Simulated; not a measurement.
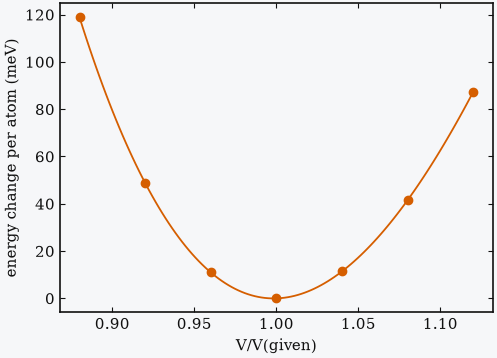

The picture above shows the energy change per atom against V/V(given) for Hf, space group Fm-3m (No. 225).

Starting cell:
```yaml
crystal:
  lattice:
    - [0.00000, 2.26275, 2.26275]
    - [2.26275, 0.00000, 2.26275]
    - [2.26275, 2.26275, 0.00000]
  atoms:
    - { symbol: Hf, position: [0.00000, 0.00000, 0.00000] }
```

Calculation: plane-wave DFT, scalar-relativistic PAW made under PBE with cores redone for the functional, no dispersion; the given relaxed cell is scaled uniformly, energy at zero smearing counts from the unscaled cell, pressure at the given Fermi-Dirac smearing is positive in compression. Level: BLYP, no spin polarisation.

wave cutoff 420 eV; smearing width 0.1 eV; k mesh 14×14×14.

V(given) is 23.17 Å³/atom.

This calculation gives: equilibrium volume 23.13 Å³/atom and bulk modulus 97.0 GPa.

Now the level changes from BLYP to LDA, each curve being scaled from that level's own relaxed cell. How do these quantities change?

The equilibrium volume falls from 23.13 to 20.73 Å³/atom (−10 %) and the bulk modulus rises from 97.0 to 115.9 GPa (+19 %). As usual, the local density approximation binds more tightly than this gradient-corrected functional.

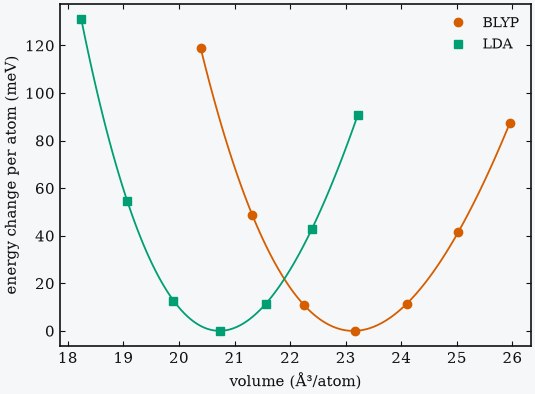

The two results together.

V0 and the bulk modulus come from third-order Birch–Murnaghan fits.

Time and hardware: 14 timed runs behind this took 0.97 to 1.6 s of wall time each (median 1.3 s), on 2 threads (processor not recorded). The program was a development build.
